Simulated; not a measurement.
# What a change does: single-point calculation on Pt

System: Pt (P6₃/mmc, 2 atoms in the cell).
Method of the first run: DFT, PBE, plane waves (420 eV) with PAW, scalar-relativistic, spin-polarised.

Text and figures count atoms from 1; the logs count them from 0 in places.

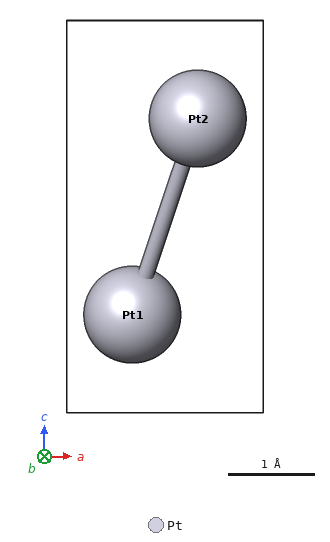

Figure 1. The input geometry (ball-and-stick view of the cell of the calculation, along the b axis; atoms are numbered from 1 in the order of the input). Near neighbours in the crystal (not all of them lie inside the picture): Pt has 12 Pt at 2.64 to 2.75 Å.

Input, the first run:
```yaml
crystal:
  lattice:
    - [2.6446684373, 0.0, 0.0]
    - [-1.3223342186, 2.2903500513, 0.0]
    - [0.0, 0.0, 4.5772945432]
  atoms:
    - { symbol: Pt, position: [0.3333333333, 0.6666666667, 0.25], spin: 1.0 }
    - { symbol: Pt, position: [0.6666666667, 0.3333333333, 0.75], spin: 1.0 }
hamiltonian:
  xc: pbe
  pseudopotentials:
    kind: paw
    paw:
      Pt: "pseudopotentials/Pt.paw"
basis:
  ecutwfc: 420
  fft_grid_basis: typed
kpoints:
  mp_grid: { grid: [21, 21, 11], shift: [0, 0, 0] }
magnetization:
  spin_polarized: true
scf:
  occupations: { method: fermi_dirac, width: 0.05 }
output:
  stress: true
```

Hardware: 2 threads of an x86-64 CPU, shared host.

Output, shortened to warnings, some set-up lines, iterations and results (the first run):
```
WARN: the starting moments were not kept: the SCF closed with an absolute magnetisation of 4.3e-6 μB, where they sum to 2 μB in size (2 sites). That is at most 0.1 of that sum. Measured as dr2_m measures the in/out step, that magnetisation stands 4.9e-12 eV from none, at or under the dr2_threshold of 1.0e-7 eV: it is no larger than a step whose dr2_m would equal this threshold. The system may …
Basis set: ecut = 420 eV, 549 PW (Γ)
Symmetry: 24 space group operations
k-points: 288 of 4851
Initial density: superposition of atomic densities (chi_scale 0.1, normalization cell)
[...]
SCF iter   1: F=—  HF=-25045.972314 eV  |F-HF|=—  |Δ(HF+E_count)|=         —  Δρ=7.48e-2 (↑7.48e-2 ↓3.49e-2)  dr2=1.54e0  dr2_m=4.59e-1  M=0.318 μB ∫|m|=0.318 μB  β_m=0.30  …
SCF iter   2: F=—  HF=-25045.703108 eV  |F-HF|=—  |Δ(HF+E_count)|=   2.69e-1  Δρ=5.46e-2 (↑5.46e-2 ↓2.62e-2)  dr2=7.91e-1  dr2_m=2.52e-1  M=0.251 μB ∫|m|=0.251 μB  β_m=0.65  …
SCF iter   3: F=—  HF=-25045.480127 eV  |F-HF|=—  |Δ(HF+E_count)|=   2.23e-1  Δρ=5.48e-3 (↑5.01e-3 ↓5.48e-3)  dr2=7.87e-3  dr2_m=2.40e-3  M=0.035 μB ∫|m|=0.039 μB  β_m=0.82  …
SCF iter   4: F=—  HF=-25045.475668 eV  |F-HF|=—  |Δ(HF+E_count)|=   4.46e-3  Δρ=7.03e-4 (↑7.03e-4 ↓3.96e-4)  dr2=2.71e-4  dr2_m=1.48e-5  M=0.003 μB ∫|m|=0.005 μB  β_m=0.84  …
SCF iter   5: F=—  HF=-25045.475445 eV  |F-HF|=—  |Δ(HF+E_count)|=   2.23e-4  Δρ=2.25e-4 (↑2.16e-4 ↓2.25e-4)  dr2=2.36e-5  dr2_m=2.29e-6  M=0.001 μB ∫|m|=0.002 μB  β_m=0.92  …
SCF iter   6: F=—  HF=-25045.475464 eV  |F-HF|=—  |Δ(HF+E_count)|=   1.90e-5  Δρ=3.74e-5 (↑3.53e-5 ↓3.74e-5)  dr2=8.90e-7  dr2_m=4.06e-9  M=0.000 μB ∫|m|=0.000 μB  β_m=0.96  …
SCF iter   7: F=—  HF=-25045.475465 eV  |F-HF|=—  |Δ(HF+E_count)|=   1.21e-7  Δρ=6.98e-6 (↑6.98e-6 ↓6.81e-6)  dr2=3.61e-8  dr2_m=2.49e-10  M=-0.000 μB ∫|m|=0.000 μB  β_m=0.98 …
SCF iter   8: F=—  HF=-25045.475465 eV  |F-HF|=—  |Δ(HF+E_count)|=   7.76e-9  Δρ=1.66e-6 (↑1.31e-6 ↓1.66e-6)  dr2=1.24e-9  dr2_m=5.33e-11  M=-0.000 μB ∫|m|=0.000 μB  β_m=0.99 …
SCF iter   9: F=-25045.475465 eV  HF=-25045.475465 eV  |F-HF|=2.18e-11  |Δ(HF+E_count)|=  1.67e-10  Δρ=3.00e-7 (↑3.00e-7 ↓2.12e-7)  dr2=4.53e-11  dr2_m=2.24e-12  M=-0.000 μB …
SCF 1 converged in 9 iterations: F = -25045.475465 eV  dr2 = 4.53e-11
WARN: the starting moments were not kept: the SCF closed with an absolute magnetisation of 4.3e-6 μB, where they sum to 2 μB in size (2 sites). That is at most 0.1 of that sum. Measured as dr2_m measures the in/out step, that magnetisation stands 4.9e-12 eV from none, at or under the dr2_threshold …
SCF converged after 9 iterations
Magnetization: -0.0000 μB (18.0000 up, 18.0000 down)
Absolute magnetization: 0.0000 μB (∫|ρ↑−ρ↓|, with the PAW one-centre terms)
Spin contamination: 0.0000 ħ² per cell (⟨S²⟩ above its minimum at these occupations)
Per-site moments (μB) at R_I (Å): [(-1.9790443003502873e-6, 1.0909257303889428), (-1.9790443003134706e-6, 1.0909257303889428)]
Free energy (F): -25045.475465 eV
Harris-Foulkes:  -25045.475465 eV  (|F-HF|=2.18e-11)
Internal energy: -25045.451788 eV  (E = F + TS)
E sigma→0 (E₀):  -25045.463626 eV
Entropy (-TS):   -0.023677 eV (-11.838 meV/atom)
Fermi energy:    26.107176 eV
--- Per-component energies (eV) ---
  E_band       = -173.610396
  E_kinetic    = 1284.931222
  E_local      = -2705.894382  (includes V_loc(G=0)·N_el)
  E_nonlocal   = 400.016033
  E_hartree    = 1018.140347
  E_xc         = -527.222936
  E_vxc        = -610.663208  (∫ρ·V_xc dr)
  E_paw        = -18908.908748  (= ΣΔE_a)
  E_vpaw       = -578.280839  (= ΣTr[D̂ρ^β])
[...]
```

For the second run the input was changed thus:
```diff
-    - [2.6446684373, 0.0, 0.0]
-    - [-1.3223342186, 2.2903500513, 0.0]
-    - [0.0, 0.0, 4.5772945432]
+    - [2.8660450705, 0.0, 0.0]
+    - [-1.4330225352, 2.4820678394, 0.0]
+    - [0.0, 0.0, 4.9604450511]
```

Predict how the results change.

With the same functional and potentials, the second run lies 93.0 meV per atom lower. The pressure goes from 44.09 to −20.14 GPa. The volume per atom goes from 13.86 to 17.64 Å³. The plane waves at Γ go from 549 to 713.

Output, shortened to warnings, some set-up lines, iterations and results (the second run):
```
WARN: the starting moments were not kept: the SCF closed with an absolute magnetisation of 8.4e-6 μB, where they sum to 2 μB in size (2 sites). That is at most 0.1 of that sum. Measured as dr2_m measures the in/out step, that magnetisation stands 1.7e-11 eV from none, at or under the dr2_threshold of 1.0e-7 eV: it is no larger than a step whose dr2_m would equal this threshold. The system may …
Basis set: ecut = 420 eV, 713 PW (Γ)
Symmetry: 24 space group operations
k-points: 288 of 4851
Initial density: superposition of atomic densities (chi_scale 0.1, normalization cell)
[...]
SCF iter   1: F=—  HF=-25045.790774 eV  |F-HF|=—  |Δ(HF+E_count)|=         —  Δρ=5.52e-2 (↑5.52e-2 ↓2.45e-2)  dr2=1.65e0  dr2_m=2.37e-1  M=0.699 μB ∫|m|=0.699 μB  β_m=0.30  …
SCF iter   2: F=—  HF=-25045.731515 eV  |F-HF|=—  |Δ(HF+E_count)|=   5.93e-2  Δρ=4.12e-2 (↑4.12e-2 ↓1.84e-2)  dr2=8.57e-1  dr2_m=1.42e-1  M=0.607 μB ∫|m|=0.609 μB  β_m=0.65  …
SCF iter   3: F=—  HF=-25045.664130 eV  |F-HF|=—  |Δ(HF+E_count)|=   6.74e-2  Δρ=7.82e-3 (↑6.91e-3 ↓7.82e-3)  dr2=1.25e-2  dr2_m=1.10e-2  M=0.245 μB ∫|m|=0.264 μB  β_m=0.82  …
SCF iter   4: F=—  HF=-25045.662339 eV  |F-HF|=—  |Δ(HF+E_count)|=   1.79e-3  Δρ=2.53e-3 (↑2.53e-3 ↓1.63e-3)  dr2=9.14e-4  dr2_m=1.14e-3  M=0.083 μB ∫|m|=0.094 μB  β_m=0.91  …
SCF iter   5: F=—  HF=-25045.661419 eV  |F-HF|=—  |Δ(HF+E_count)|=   9.20e-4  Δρ=1.33e-3 (↑7.85e-4 ↓1.33e-3)  dr2=1.52e-4  dr2_m=3.44e-4  M=0.046 μB ∫|m|=0.052 μB  β_m=0.96  …
SCF iter   6: F=—  HF=-25045.661407 eV  |F-HF|=—  |Δ(HF+E_count)|=   1.18e-5  Δρ=1.40e-4 (↑1.31e-4 ↓1.40e-4)  dr2=1.07e-5  dr2_m=2.07e-7  M=0.001 μB ∫|m|=0.001 μB  β_m=0.98  …
SCF iter   7: F=—  HF=-25045.661440 eV  |F-HF|=—  |Δ(HF+E_count)|=   3.22e-5  Δρ=5.37e-5 (↑5.37e-5 ↓3.95e-5)  dr2=4.41e-7  dr2_m=5.42e-7  M=0.002 μB ∫|m|=0.002 μB  β_m=0.99  …
SCF iter   8: F=—  HF=-25045.661440 eV  |F-HF|=—  |Δ(HF+E_count)|=   4.23e-7  Δρ=6.16e-6 (↑4.98e-6 ↓6.16e-6)  dr2=3.61e-8  dr2_m=8.38e-10  M=0.000 μB ∫|m|=0.000 μB  β_m=0.99  …
SCF iter   9: F=—  HF=-25045.661440 eV  |F-HF|=—  |Δ(HF+E_count)|=   1.64e-8  Δρ=1.64e-6 (↑1.18e-6 ↓1.64e-6)  dr2=1.77e-9  dr2_m=1.67e-10  M=0.000 μB ∫|m|=0.000 μB  β_m=1.00  …
SCF iter  10: F=-25045.661440 eV  HF=-25045.661440 eV  |F-HF|=9.46e-11  |Δ(HF+E_count)|=  3.60e-10  Δρ=4.61e-7 (↑3.77e-7 ↓4.61e-7)  dr2=1.54e-10  dr2_m=1.63e-12  M=-0.000 μB …
SCF 1 converged in 10 iterations: F = -25045.661440 eV  dr2 = 1.54e-10
SCF iter   1: F=—  HF=-25045.661440 eV  |F-HF|=—  |Δ(HF+E_count)|=         —  Δρ=4.60e-7 (↑3.77e-7 ↓4.60e-7)  dr2=1.54e-10  dr2_m=1.61e-12  M=-0.000 μB ∫|m|=0.000 μB  …
SCF iter   2: F=—  HF=-25045.653195 eV  |F-HF|=—  |Δ(HF+E_count)|=   8.25e-3  Δρ=4.09e-3 (↑4.09e-3 ↓4.00e-3)  dr2=9.88e-4  dr2_m=4.78e-3  M=0.565 μB ∫|m|=0.595 μB  …
SCF iter   3: F=—  HF=-25045.661466 eV  |F-HF|=—  |Δ(HF+E_count)|=   8.27e-3  Δρ=3.84e-4 (↑3.47e-4 ↓3.84e-4)  dr2=1.00e-4  dr2_m=2.90e-6  M=0.014 μB ∫|m|=0.016 μB  …
an SCF towards Hund's moment on open shells that bore less, with the run's symmetry operations kept, reached no lower state that the run goes on to. This is no proof of a minimum
WARN: the starting moments were not kept: the SCF closed with an absolute magnetisation of 8.4e-6 μB, where they sum to 2 μB in size (2 sites). That is at most 0.1 of that sum. Measured as dr2_m measures the in/out step, that magnetisation stands 1.7e-11 eV from none, at or under the dr2_threshold …
SCF converged after 10 iterations
Magnetization: -0.0000 μB (18.0000 up, 18.0000 down)
Absolute magnetization: 0.0000 μB (∫|ρ↑−ρ↓|, with the PAW one-centre terms)
Spin contamination: 0.0000 ħ² per cell (⟨S²⟩ above its minimum at these occupations)
Per-site moments (μB) at R_I (Å): [(-3.8886539023563014e-6, 1.1822435915707323), (-3.888653902553212e-6, 1.1822435915707323)]
Free energy (F): -25045.661440 eV
Harris-Foulkes:  -25045.661440 eV  (|F-HF|=9.46e-11)
Internal energy: -25045.625335 eV  (E = F + TS)
E sigma→0 (E₀):  -25045.643388 eV
Entropy (-TS):   -0.036105 eV (-18.052 meV/atom)
Fermi energy:    18.883150 eV
--- Per-component energies (eV) ---
  E_band       = -393.641466
  E_kinetic    = 1267.354542
  E_local      = -3340.196058  (includes V_loc(G=0)·N_el)
  E_nonlocal   = 400.289207
[...]
```

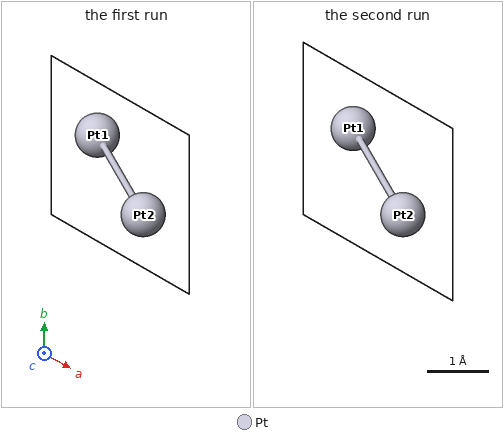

Figure 2. The two input geometries at one scale (ball-and-stick view of the cell of the calculation, along the c axis). The atoms keep their places relative to the cell (all moves are under 0.005 Å). The drawn cell changes as follows: a = b 2.645 → 2.866 Å (+8.4 %), c 4.577 → 4.960 Å (+8.4 %); the volume changes by +27.3 %. Among the contacts that change: Pt1–Pt2 2.751 → 2.982 Å, Pt1–Pt1 2.645 → 2.866 Å.

The two runs side by side:

| quantity | the first run | the second run |
| --- | --- | --- |
| outcome | converged | converged |
| free energy per atom (eV) | −12522.7377 | −12522.8307 |
| energy per atom, smearing taken to zero (eV) | −12522.7318 | −12522.8217 |
| net moment of the cell (μB) | 0.00 | 0.00 |
| absolute moment of the cell (μB) | 0.00 | 0.00 |
| pressure (GPa) | 44.09 | −20.14 |
| volume per atom (Å³) | 13.86 | 17.64 |
| SCF iterations | 9 | – |
| irreducible k-points | 288 | 288 |
| plane waves at Γ | 549 | 713 |
| wall time (shared host) | 3.3 s | 12 s |

For both runs: Warnings: starting moments were lost or changed. Spin–orbit coupling is left out, which matters for Pt. For the first run: The cell is under a pressure of 44 GPa at this level, so it is not at its volume of zero pressure. For the second run: The cell is under a tension of 20 GPa at this level, so it is not at its volume of zero pressure.

Hardware used for the timed run behind this: 2 threads of Arm Neoverse V1. The machine was shared with other jobs. The program was a development build.
